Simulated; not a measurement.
# Single-point calculation, with input and output: HoSe (part 2 of 2)

Continued. System: HoSe (Pm-3m, 4 atoms in the cell). Method: DFT PBE, scalar-relativistic, plane waves, PAW; cutoff 420 eV, 10×10×5 k-mesh, Gaussian smearing of 0.05 eV, collinear spins. The structure was built on a prototype by a generator; it need not be a known phase. The run did not end well. It belongs to a series of runs on one base structure; here: antiferromagnetic, doubled cell, propagation vector (0, 0, 1/2).

Geometry of the input (Å; fractional positions):
```
3.6290  0.0000  0.0000
0.0000  3.6290  0.0000
0.0000  0.0000  7.2581
Ho 0.0000  0.0000  0.0000
Se 0.5000  0.5000  0.2500
Ho 0.0000  0.0000  0.5000
Se 0.5000  0.5000  0.7500
```

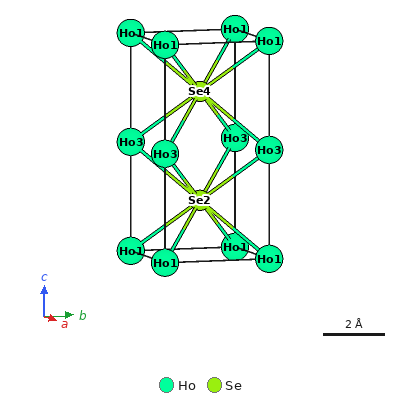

Fig. 1: The input geometry (ball-and-stick view of the cell of the calculation, seen slightly off an axis; atoms are numbered from 1 in the order of the input). An atom can appear more than once, as a periodic image.

## What the program printed, continued
```
SCF iter   1: F=—  HF=-33604.101103 eV  |F-HF|=—  |Δ(HF+E_count)|=         —  Δρ=5.54e-2 (↑5.54e-2 ↓5.54e-2)  dr2=2.02e1  dr2_m=9.70e-2  M=0.000 μB ∫|m|=7.151 μB  β_m=0.30  ethr=3.10e-3  ⟨swp⟩=5.3  Hψ=48845  notcnv=0  defer=45
Mixer restart at iter 1: flushing history
spin=Collinear: Kerker preconditioning applied to the charge; magnetization (m = ρ↑ − ρ↓) channel mixes plain (no charge-response kernel on spin).
SCF iter   2: F=—  HF=-33586.839903 eV  |F-HF|=—  |Δ(HF+E_count)|=    1.73e1  Δρ=3.08e-2 (↑3.08e-2 ↓3.08e-2)  dr2=7.04e0  dr2_m=3.31e-2  M=0.000 μB ∫|m|=7.083 μB  β_m=0.42  ethr=3.10e-3  ⟨swp⟩=5.4  Hψ=29161  notcnv=0  defer=2177
SCF iter   3: F=—  HF=-33583.043795 eV  |F-HF|=—  |Δ(HF+E_count)|=    3.80e0  Δρ=1.91e-2 (↑1.91e-2 ↓1.91e-2)  dr2=2.08e0  dr2_m=2.80e-2  M=-0.000 μB ∫|m|=6.825 μB  β_m=0.44  ethr=3.10e-3  ⟨swp⟩=3.3  Hψ=26011  notcnv=0  defer=1555
SCF iter   4: F=—  HF=-33581.494200 eV  |F-HF|=—  |Δ(HF+E_count)|=    1.55e0  Δρ=6.13e-3 (↑6.13e-3 ↓6.13e-3)  dr2=1.03e-1  dr2_m=2.88e-3  M=0.000 μB ∫|m|=6.708 μB  β_m=0.58  ethr=2.81e-3  ⟨swp⟩=3.9  Hψ=27815  notcnv=0  defer=1074
SCF iter   5: F=—  HF=-33581.619292 eV  |F-HF|=—  |Δ(HF+E_count)|=   1.25e-1  Δρ=4.25e-3 (↑4.25e-3 ↓4.24e-3)  dr2=3.29e-2  dr2_m=9.05e-4  M=-0.000 μB ∫|m|=6.681 μB  β_m=0.79  ethr=1.39e-4  ⟨swp⟩=3.3  Hψ=31397  notcnv=0  defer=1004
SCF iter   6: F=—  HF=-33581.619130 eV  |F-HF|=—  |Δ(HF+E_count)|=   1.63e-4  Δρ=2.39e-3 (↑2.33e-3 ↓2.39e-3)  dr2=7.25e-3  dr2_m=1.63e-3  M=0.000 μB ∫|m|=6.733 μB  β_m=0.89  ethr=4.44e-5  ⟨swp⟩=2.5  Hψ=27535  notcnv=0  defer=1004
SCF iter   7: F=—  HF=-33581.593027 eV  |F-HF|=—  |Δ(HF+E_count)|=         —  Δρ=1.44e-2 (↑1.44e-2 ↓1.44e-2)  dr2=4.67e-2  dr2_m=9.14e-2  M=-0.001 μB ∫|m|=6.736 μB  β_m=0.89  ethr=9.80e-6  ⟨swp⟩=2.0  Hψ=27065  notcnv=0  defer=1004
Mixer restart at iter 7: flushing history
iteration 7: the lowest order of the open f orbitals that was found in this iteration's bands is taken; the next order that was found lies 1 meV over it there
SCF iter   8: F=—  HF=-33583.123901 eV  |F-HF|=—  |Δ(HF+E_count)|=         —  Δρ=1.73e-2 (↑1.48e-2 ↓1.73e-2)  dr2=6.23e-1  dr2_m=1.08e-1  M=0.307 μB ∫|m|=6.769 μB  β_m=0.89  ethr=9.80e-6  ⟨swp⟩=3.6  Hψ=34611  notcnv=0  defer=1004
Mixer restart at iter 8: flushing history
SCF iter   9: F=—  HF=-33583.389483 eV  |F-HF|=—  |Δ(HF+E_count)|=         —  Δρ=1.69e-2 (↑1.30e-2 ↓1.69e-2)  dr2=6.25e-1  dr2_m=1.52e-2  M=0.154 μB ∫|m|=6.735 μB  β_m=0.89  ethr=9.80e-6  ⟨swp⟩=5.2  Hψ=47351  notcnv=0  defer=1117
Mixer restart at iter 9: flushing history
SCF iter  10: F=—  HF=-33585.041654 eV  |F-HF|=—  |Δ(HF+E_count)|=    1.65e0  Δρ=2.90e-2 (↑2.90e-2 ↓2.88e-2)  dr2=2.51e0  dr2_m=6.86e-3  M=0.280 μB ∫|m|=6.748 μB  β_m=0.60  ethr=9.80e-6  ⟨swp⟩=6.5  Hψ=55122  notcnv=0  defer=1429  recentre
SCF iter  11: F=—  HF=-33583.096120 eV  |F-HF|=—  |Δ(HF+E_count)|=    1.95e0  Δρ=5.22e-3 (↑3.80e-3 ↓5.22e-3)  dr2=5.50e-2  dr2_m=4.43e-3  M=0.159 μB ∫|m|=6.744 μB  β_m=0.80  ethr=9.80e-6  ⟨swp⟩=5.7  Hψ=54151  notcnv=0  defer=1435
SCF iter  12: F=—  HF=-33583.139089 eV  |F-HF|=—  |Δ(HF+E_count)|=   4.30e-2  Δρ=4.31e-3 (↑4.31e-3 ↓3.15e-3)  dr2=4.50e-2  dr2_m=3.21e-3  M=0.087 μB ∫|m|=6.752 μB  β_m=0.84  ethr=9.80e-6  ⟨swp⟩=3.5  Hψ=32239  notcnv=0  defer=1412
SCF iter  13: F=—  HF=-33583.151758 eV  |F-HF|=—  |Δ(HF+E_count)|=   1.27e-2  Δρ=4.33e-3 (↑1.51e-3 ↓4.33e-3)  dr2=3.03e-2  dr2_m=2.01e-3  M=0.062 μB ∫|m|=6.734 μB  β_m=0.26  ethr=9.80e-6  ⟨swp⟩=3.5  Hψ=33740  notcnv=0  defer=1424
SCF iter  14: F=—  HF=-33583.143914 eV  |F-HF|=—  |Δ(HF+E_count)|=   7.84e-3  Δρ=1.15e-3 (↑9.62e-4 ↓1.15e-3)  dr2=2.41e-3  dr2_m=6.87e-4  M=0.031 μB ∫|m|=6.743 μB  β_m=0.65  ethr=9.80e-6  ⟨swp⟩=3.1  Hψ=31631  notcnv=0  defer=1513
SCF iter  15: F=—  HF=-33583.143836 eV  |F-HF|=—  |Δ(HF+E_count)|=   7.75e-5  Δρ=7.36e-4 (↑7.36e-4 ↓3.07e-4)  dr2=3.11e-4  dr2_m=1.89e-4  M=0.043 μB ∫|m|=6.746 μB  β_m=0.82  ethr=3.26e-6  ⟨swp⟩=2.6  Hψ=27728  notcnv=0  defer=1460
SCF iter  16: F=—  HF=-33583.145412 eV  |F-HF|=—  |Δ(HF+E_count)|=   1.58e-3  Δρ=1.42e-4 (↑1.42e-4 ↓1.32e-4)  dr2=2.91e-5  dr2_m=1.03e-5  M=0.016 μB ∫|m|=6.746 μB  β_m=0.91  ethr=4.20e-7  ⟨swp⟩=3.0  Hψ=27541  notcnv=0  defer=1461
SCF iter  17: F=—  HF=-33583.145624 eV  |F-HF|=—  |Δ(HF+E_count)|=   2.12e-4  Δρ=1.82e-4 (↑9.71e-5 ↓1.82e-4)  dr2=4.22e-5  dr2_m=4.13e-6  M=0.008 μB ∫|m|=6.744 μB  β_m=0.96  ethr=3.93e-8  ⟨swp⟩=3.0  Hψ=28082  notcnv=0  defer=1459
SCF iter  18: F=—  HF=-33583.145718 eV  |F-HF|=—  |Δ(HF+E_count)|=   9.35e-5  Δρ=1.18e-4 (↑5.81e-5 ↓1.18e-4)  dr2=1.93e-5  dr2_m=2.57e-6  M=0.004 μB ∫|m|=6.742 μB  β_m=0.90  ethr=3.93e-8  ⟨swp⟩=2.4  Hψ=24627  notcnv=0  defer=1459
SCF iter  19: F=—  HF=-33583.145737 eV  |F-HF|=—  |Δ(HF+E_count)|=   1.94e-5  Δρ=5.48e-5 (↑3.24e-5 ↓5.48e-5)  dr2=6.73e-6  dr2_m=6.58e-7  M=0.002 μB ∫|m|=6.740 μB  β_m=0.95  ethr=2.60e-8  ⟨swp⟩=2.4  Hψ=24699  notcnv=0  defer=1460
SCF iter  20: F=—  HF=-33584.023927 eV  |F-HF|=—  |Δ(HF+E_count)|=         —  Δρ=1.59e-2 (↑1.73e-4 ↓1.59e-2)  dr2=2.97e-2  dr2_m=5.55e-2  M=-0.001 μB ∫|m|=6.766 μB  β_m=1.00  ethr=9.10e-9  ⟨swp⟩=2.6  Hψ=25896  notcnv=0  defer=1460
Mixer restart at iter 20: flushing history
SCF iter  21: F=—  HF=-33583.094526 eV  |F-HF|=—  |Δ(HF+E_count)|=   9.29e-1  Δρ=1.71e-3 (↑1.25e-3 ↓1.71e-3)  dr2=4.32e-3  dr2_m=9.83e-5  M=-0.014 μB ∫|m|=6.765 μB  β_m=0.95  ethr=6.76e-5  ⟨swp⟩=3.0  Hψ=27452  notcnv=0  defer=1474
SCF iter  22: F=—  HF=-33583.107871 eV  |F-HF|=—  |Δ(HF+E_count)|=   1.33e-2  Δρ=3.53e-3 (↑2.60e-3 ↓3.53e-3)  dr2=2.81e-2  dr2_m=2.32e-4  M=-0.006 μB ∫|m|=6.782 μB  β_m=0.95  ethr=5.83e-6  ⟨swp⟩=3.9  Hψ=34477  notcnv=0  defer=1393
SCF iter  23: F=—  HF=-33583.090653 eV  |F-HF|=—  |Δ(HF+E_count)|=   1.72e-2  Δρ=2.90e-4 (↑1.23e-4 ↓2.90e-4)  dr2=1.15e-4  dr2_m=1.56e-5  M=-0.012 μB ∫|m|=6.773 μB  β_m=0.98  ethr=5.83e-6  ⟨swp⟩=3.2  Hψ=28110  notcnv=0  defer=1393
SCF iter  24: F=—  HF=-33583.090828 eV  |F-HF|=—  |Δ(HF+E_count)|=         —  Δρ=1.97e-4 (↑8.54e-5 ↓1.97e-4)  dr2=4.91e-5  dr2_m=6.19e-6  M=-0.012 μB ∫|m|=6.776 μB  ethr=1.55e-7  ⟨swp⟩=2.0  Hψ=24989  notcnv=0  defer=1393
Mixer restart at iter 24: flushing history
SCF iter  25: F=—  HF=-33583.145749 eV  |F-HF|=—  |Δ(HF+E_count)|=         —  Δρ=2.73e-5 (↑2.58e-5 ↓2.73e-5)  dr2=1.25e-6  dr2_m=1.71e-7  M=0.001 μB ∫|m|=6.740 μB  β_m=0.98  ethr=9.10e-9  ⟨swp⟩=3.6  Hψ=26892  notcnv=0  defer=1317
SCF iter  26: F=—  HF=-33583.145754 eV  |F-HF|=—  |Δ(HF+E_count)|=   4.91e-6  Δρ=3.54e-5 (↑3.19e-5 ↓3.54e-5)  dr2=3.04e-6  dr2_m=1.55e-7  M=0.001 μB ∫|m|=6.740 μB  β_m=0.99  ethr=1.69e-9  ⟨swp⟩=3.0  Hψ=29356  notcnv=0  defer=1320
SCF iter  27: F=—  HF=-33583.145761 eV  |F-HF|=—  |Δ(HF+E_count)|=   6.71e-6  Δρ=5.29e-5 (↑4.29e-5 ↓5.29e-5)  dr2=5.70e-6  dr2_m=1.37e-7  M=0.001 μB ∫|m|=6.740 μB  β_m=0.10  ethr=1.69e-9  ⟨swp⟩=3.1  Hψ=27316  notcnv=0  defer=1315  recentre
SCF iter  28: F=—  HF=-33583.145755 eV  |F-HF|=—  |Δ(HF+E_count)|=   5.68e-6  Δρ=1.87e-5 (↑1.87e-5 ↓1.80e-5)  dr2=4.23e-7  dr2_m=1.21e-7  M=0.001 μB ∫|m|=6.740 μB  β_m=0.33  ethr=1.69e-9  ⟨swp⟩=3.0  Hψ=24905  notcnv=0  defer=1319
SCF iter  29: F=—  HF=-33583.145762 eV  |F-HF|=—  |Δ(HF+E_count)|=   6.63e-6  Δρ=1.60e-5 (↑1.49e-5 ↓1.60e-5)  dr2=8.20e-8  dr2_m=9.13e-8  M=0.001 μB ∫|m|=6.740 μB  β_m=0.79  ethr=5.72e-10  ⟨swp⟩=2.1  Hψ=24661  notcnv=0  defer=1317
SCF iter  30: F=—  HF=-33583.145766 eV  |F-HF|=—  |Δ(HF+E_count)|=   4.67e-6  Δρ=1.51e-5 (↑1.43e-5 ↓1.51e-5)  dr2=6.56e-8  dr2_m=8.43e-8  M=0.000 μB ∫|m|=6.740 μB  β_m=0.90  ethr=1.11e-10  ⟨swp⟩=3.0  Hψ=26501  notcnv=0  defer=1317
SCF iter  31: F=—  HF=-33583.145771 eV  |F-HF|=—  |Δ(HF+E_count)|=   4.22e-6  Δρ=1.57e-5 (↑1.57e-5 ↓1.52e-5)  dr2=1.76e-7  dr2_m=8.40e-8  M=0.000 μB ∫|m|=6.740 μB  β_m=0.29  ethr=8.86e-11  ⟨swp⟩=3.0  Hψ=26944  notcnv=0  defer=1317
SCF iter  32: F=—  HF=-33583.145775 eV  |F-HF|=—  |Δ(HF+E_count)|=   4.48e-6  Δρ=1.45e-5 (↑1.40e-5 ↓1.45e-5)  dr2=6.32e-8  dr2_m=7.92e-8  M=0.000 μB ∫|m|=6.740 μB  β_m=0.35  ethr=8.86e-11  ⟨swp⟩=2.9  Hψ=25919  notcnv=0  defer=1318
SCF iter  33: F=—  HF=-33583.145783 eV  |F-HF|=—  |Δ(HF+E_count)|=   7.66e-6  Δρ=1.42e-5 (↑1.35e-5 ↓1.42e-5)  dr2=4.88e-8  dr2_m=7.61e-8  M=0.000 μB ∫|m|=6.740 μB  β_m=0.99  ethr=8.54e-11  ⟨swp⟩=3.0  Hψ=28627  notcnv=0  defer=1319
Step cancelled. What follows is not a result of the run: it is the report of the last solve that finished, which converged after 24 SCF iterations.
Magnetization: 0.0001 μB (37.0000 up, 37.0000 down)
Absolute magnetization: 6.7589 μB (∫|ρ↑−ρ↓|, with the PAW one-centre terms)
Spin contamination: 3.2858 ħ² per cell (⟨S²⟩ above its minimum at these occupations)
Per-site moments (μB) at R_I (Å): [(3.332703851104539, 1.2964229455391312), (1.897558344036342e-7, 1.2964229455391314), (-3.3326218380102812, 1.2964229455391314), (1.8975583427672667e-7, 1.2964229455391312)]
Free energy (F): -33583.045477 eV
Harris-Foulkes:  -33583.045477 eV  (|F-HF|=5.38e-8)
Internal energy: -33583.035719 eV  (E = F + TS)
E sigma→0 (E₀):  -33583.040598 eV
Entropy (-TS):   -0.009758 eV (-2.439 meV/atom)
Fermi energy:    13.853805 eV
--- Per-component energies (eV) ---
  E_band       = -537.179684
  E_kinetic    = 969.993595
  E_local      = -11490.137148  (includes V_loc(G=0)·N_el)
  E_nonlocal   = 95.626356
  E_hartree    = 5270.095082
  E_xc         = -595.041432
  E_vxc        = -639.862982  (∫ρ·V_xc dr)
  E_paw        = -17848.385386  (= ΣΔE_a)
  E_vpaw       = -12.987805  (= ΣTr[D̂ρ^β])
  E_aug_tail   = -0.001072  (compensation charges beyond the density's cutoff)
  E_ewald      = -9985.185714
  E_smearing   = -0.009758  (= −TS)
  E_closure    = 0.000000  (closes the sum)
  Σ components = -33583.045477   (vs F -33583.045477, Δ=0.00e0)
--- Forces (eV/Å), atoms counted from 1 ---
  atom   1  Ho    -0.00000000     0.00000000     0.00000000
  atom   2  Se     0.00000000     0.00000000    -0.00010014
  atom   3  Ho    -0.00000000     0.00000000     0.00000000
  atom   4  Se     0.00000000     0.00000000     0.00010014
  max |Σ_I F_I| component: 4.14e-30 eV/Å
--- Stress (GPa, compression-positive) ---
       -0.203424       0.000000       0.000000
        0.000000      -0.203424       0.000000
        0.000000       0.000000      -0.133404
  P = ⅓ Tr σ = -0.1801 GPa (-1.801 kbar)
--- Band table (eV; the first three rows and the last of 126) ---
  k-point 0 ↑: bands = ["-34.4011", "-34.2691", "-34.2691", "-34.2688", "-34.2688", "-34.2685", "-34.2685", "-34.2669", "-34.2669", "-34.2662", "-34.2650", "-32.9395", "-9.6388", "-9.4151", "-9.4151", "-8.5459", "-8.3711", "-8.3711", "-0.5431", "0.3912", "7.4238", "10.9801", "11.0382", "11.0382", "11.3271", "11.3271", "11.4335", "11.4335", "11.4636", "11.9313", "12.2007", "12.2007", "12.2170", "13.2124", "13.2157", "13.3247", "13.7940", "13.9134", "13.9134", "14.3453", "14.4512", "14.6146", "14.7979", "14.7979", "18.0464", "18.1398", "18.1809", "18.1809", "18.5578", "18.8569"]
  k-point 1 ↑: bands = ["-34.4011", "-34.2691", "-34.2691", "-34.2688", "-34.2688", "-34.2685", "-34.2685", "-34.2669", "-34.2669", "-34.2661", "-34.2651", "-32.9396", "-9.6294", "-9.4151", "-9.4151", "-8.5587", "-8.3712", "-8.3712", "-0.4645", "0.2876", "7.7003", "10.8141", "10.9793", "11.0377", "11.0377", "11.3285", "11.3285", "11.4537", "11.4537", "11.9313", "12.0049", "12.1844", "12.1844", "13.2890", "13.3245", "13.4959", "13.9058", "13.9058", "13.9560", "14.1760", "14.6518", "14.7963", "14.7963", "15.1652", "17.1358", "18.1737", "18.2284", "18.2284", "18.4274", "18.8101"]
  k-point 2 ↑: bands = ["-34.4011", "-34.2691", "-34.2691", "-34.2687", "-34.2687", "-34.2686", "-34.2686", "-34.2669", "-34.2669", "-34.2658", "-34.2654", "-32.9396", "-9.6138", "-9.4149", "-9.4149", "-8.5799", "-8.3714", "-8.3714", "-0.2506", "0.0346", "8.4662", "9.5780", "10.9781", "11.0369", "11.0369", "11.3303", "11.3303", "11.4895", "11.4895", "11.9313", "11.9483", "12.1555", "12.1555", "13.3242", "13.4999", "13.5888", "13.8545", "13.8935", "13.8935", "14.6598", "14.6788", "14.7937", "14.7937", "15.7893", "16.4849", "17.6717", "18.2416", "18.3642", "18.3642", "18.7217"]
  k-point 62 ↓: bands = ["-34.3791", "-34.2699", "-34.2690", "-34.2690", "-34.2689", "-34.2689", "-34.2666", "-34.2652", "-34.2651", "-34.2651", "-34.2648", "-32.9103", "-9.6745", "-9.6745", "-9.5187", "-8.6670", "-8.6670", "-8.4680", "0.6862", "0.8708", "8.7862", "8.7862", "8.9984", "8.9984", "9.5052", "10.4937", "11.0681", "11.0898", "11.0898", "11.8277", "11.8277", "11.9577", "12.0565", "13.4095", "13.5925", "13.7237", "13.7237", "14.0785", "14.8286", "14.8638", "14.8638", "15.2066", "16.4548", "16.4548", "16.8531", "16.8531", "17.9471", "19.2420", "20.0855", "20.4638"]
End of that report.
Error: SIGTERM received: cancelled by the caller after 33 completed SCF iterations
```

## Outcome

| quantity | value |
| --- | --- |
| outcome | stopped at the time limit |
| space group (tolerance 0.01 Å) | Pm-3m (221) |
| wall time | 5.1 min (CPU time 10 min) |
| peak memory | 1.4 GiB |

## Diagnosis

The run was cut off by its time limit, so the output is incomplete.

Hardware used: 2 threads of Arm Neoverse V2. The host was shared with other jobs. The program was a development build.
